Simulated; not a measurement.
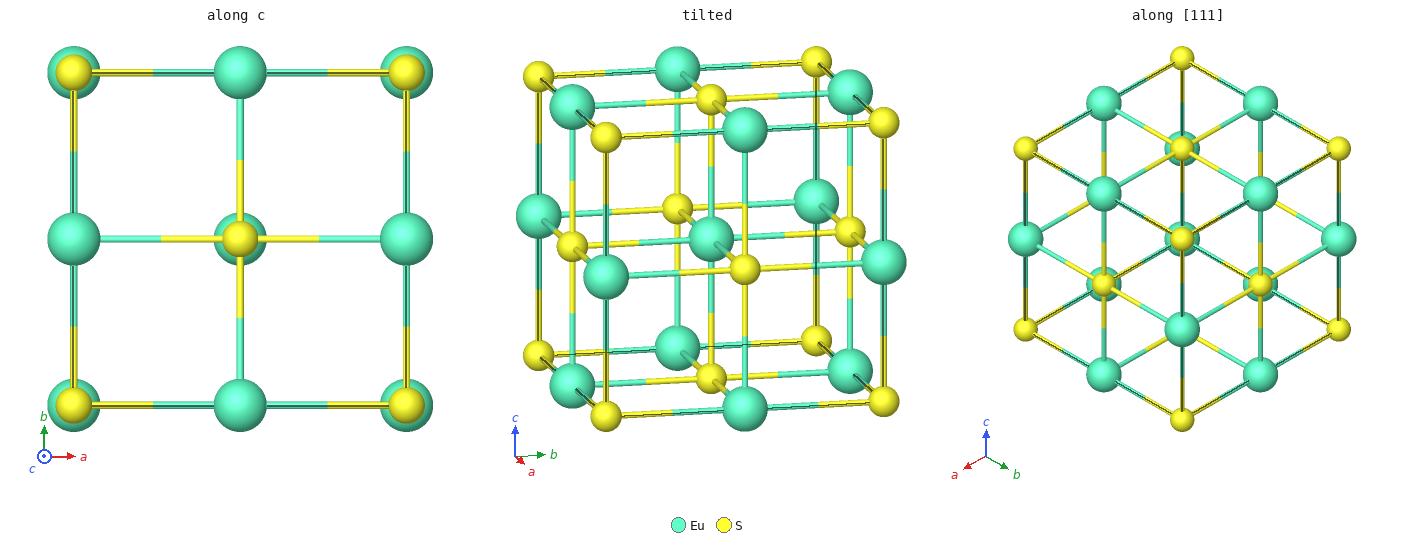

Shown here is a ball-and-stick view of the crystal, taken along the c axis, slightly off an axis and along [111]. Atoms at the boundary of the conventional unit cell (the box) are drawn once for each face, edge or corner they touch.

The box has a = 5.96 Å, b = 5.96 Å, c = 5.96 Å, α = 90.00°, β = 90.00°, γ = 90.00°.

What is the formula unit?

EuS. The cell holds 4 Eu, 4 S, counting shared atoms by their share.

Which known structure type is this?

Rock salt (NaCl type).

What kind of network do the bonds form?

The bonds build a three-dimensional framework.

The initial geometry was a structure type known for this compound. Earlier steps of the study may have refined or changed the cell and positions. It was run through an electronic-structure code as a DFT input.

Cost: the PBE+U single point behind this (4 atoms in its input) needed 4.1 s of wall time on 8 threads of Intel Xeon Platinum 8488C (Sapphire Rapids), with a peak memory of 0.84 GiB. The host was shared, so the time is rough. The program was a development build.
